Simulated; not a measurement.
System: AlN, space group P6_3mc (No. 186) (cell built by us, not taken from a database).

Input file:
```
crystal:
  lattice:
    - [3.0971630264, 0.0, 0.0]
    - [-1.5485815132, 2.6822218605, 0.0]
    - [0.0, 0.0, 10.0339432529]
  atoms:
    - { symbol: Al, position: [0.0, 0.0, -0.0012654039] }
    - { symbol: Al, position: [0.3333333333, 0.6666666667, 0.249839288] }
    - { symbol: Al, position: [0.0, 0.0, 0.4987345961] }
    - { symbol: Al, position: [0.6666666667, 0.3333333333, 0.749839288] }
    - { symbol: "N", position: [0.0, 0.0, 0.1882105907] }
    - { symbol: "N", position: [0.3333333333, 0.6666666667, 0.4382155251] }
    - { symbol: "N", position: [0.0, 0.0, 0.6882105907] }
    - { symbol: "N", position: [0.6666666667, 0.3333333333, 0.9382155251] }
kpoints:
  mp_grid: { grid: [9, 9, 2] }
hamiltonian:
  xc: r2scan
scf:
  occupations: { method: fixed }
dielectric: {}
```

Run as:
```bash
dft run input.yaml --threads 4 --pin off --max-ram 7372MiB --backend cpu --events-out ev --progress --plain --runs-dir out
```

Computed with an electronic-structure code: Born effective charges by linear response at the zone centre, in units of the proton charge, Cartesian axes of the given cell; DFT, r2SCAN, plane waves, PAW. Level: r2SCAN, no spin polarisation.

- periodic directions: 3
- potentials: PAW
- wave cutoff: 500 eV
- k mesh: 9×9×2

What does the calculation give for the mean Born effective charge of each atom? The cases: Al 1; Al 2; Al 3; Al 4; N 1; N 2; N 3; N 4.

Al 1 and Al 3 share the largest size, 2.59 e, and the charges add up to 0.00 e. Al 1 and Al 3 are equally anisotropic; for Al 1: its diagonal components run from 2.52 to 2.71 e. The Born charge xx, in e, is 2.522 for Al 1, 2.550 for Al 2, 2.522 for Al 3, 2.550 for Al 4, −2.528 for N 1, −2.544 for N 2, −2.528 for N 3 and −2.544 for N 4. The Born charge zz, in e, is 2.714 for Al 1, 2.498 for Al 2, 2.714 for Al 3, 2.498 for Al 4, −2.625 for N 1, −2.587 for N 2, −2.625 for N 3 and −2.587 for N 4.

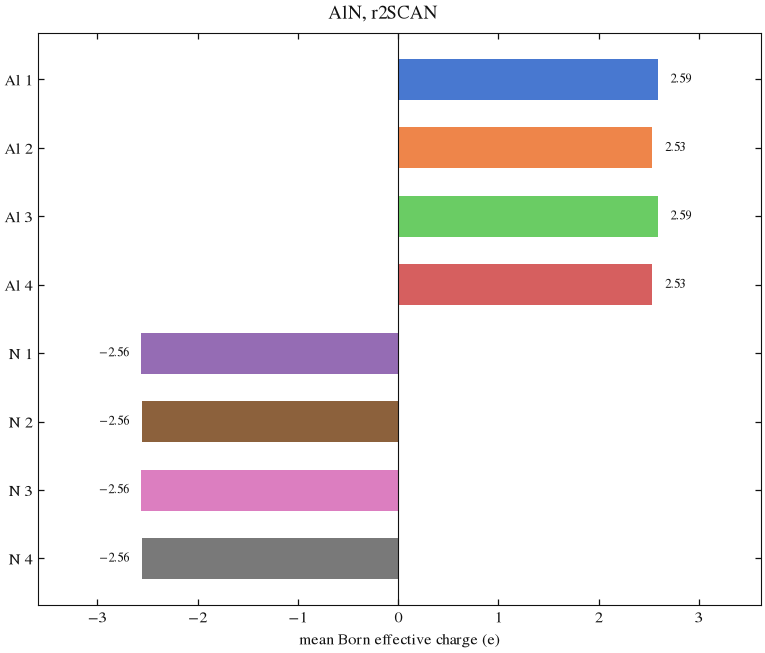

Timing: the run behind this (8 atoms in its input) needed 55 s (wall time) on 4 threads of Arm Neoverse V1, with a peak memory of 1.3 GiB. The host was shared, so the time is rough. The program was a development build.
